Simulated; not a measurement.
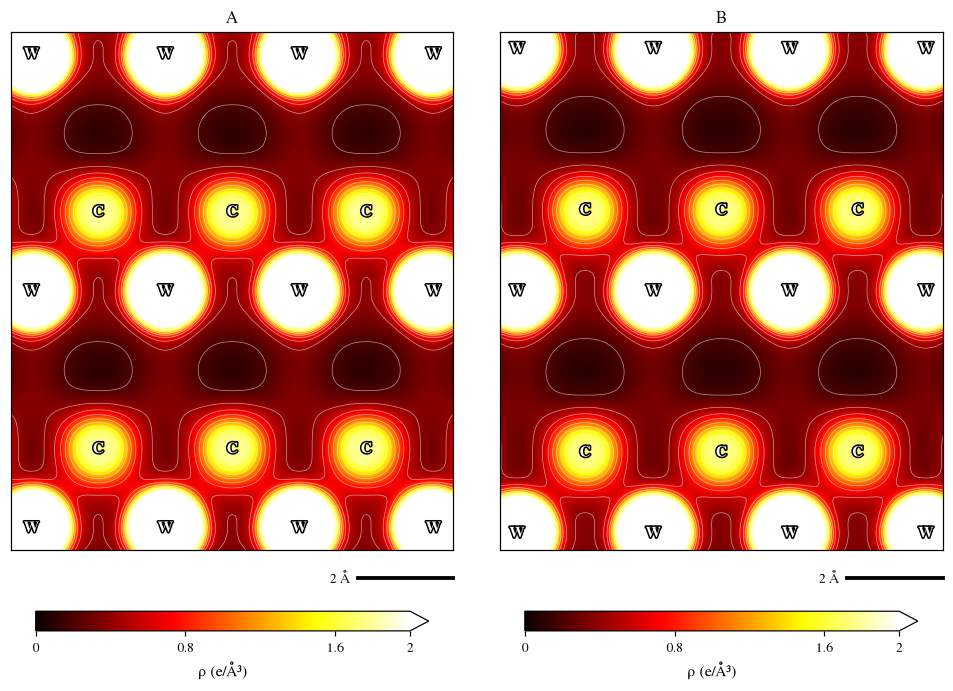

WC. The valence electron density of two cells that differ in size, on the (110) plane of each (indices in the axes of the calculation cell), at one length scale and on one colour scale: B has 10.5 Å³ an atom and A 9.9.

These are results of DFT PBE, scalar-relativistic, plane waves, PAW, not measurements.

The density is the valence pseudo-density of a PAW calculation; it isn't the true density close to the nuclei.

### What changes from the larger cell to the smaller?

From the larger cell to the smaller, the shortest W–W contact goes from 2.85 to 2.80 Å, and the density at its midpoint from 0.36 to 0.39 e/Å³; W–C goes from 2.21 to 2.16 Å, and the density at its midpoint from 0.65 to 0.71 e/Å³; the pressure goes from 0.0 to 27 GPa.

Wall time of the runs with 2 atoms in the input: PBE fixed-volume relaxation, 33 s; PBE single point, 33 s. They ran on one thread of Arm Neoverse V2. Each time covers all that its run computed. The hosts were shared, and the program was a development build.
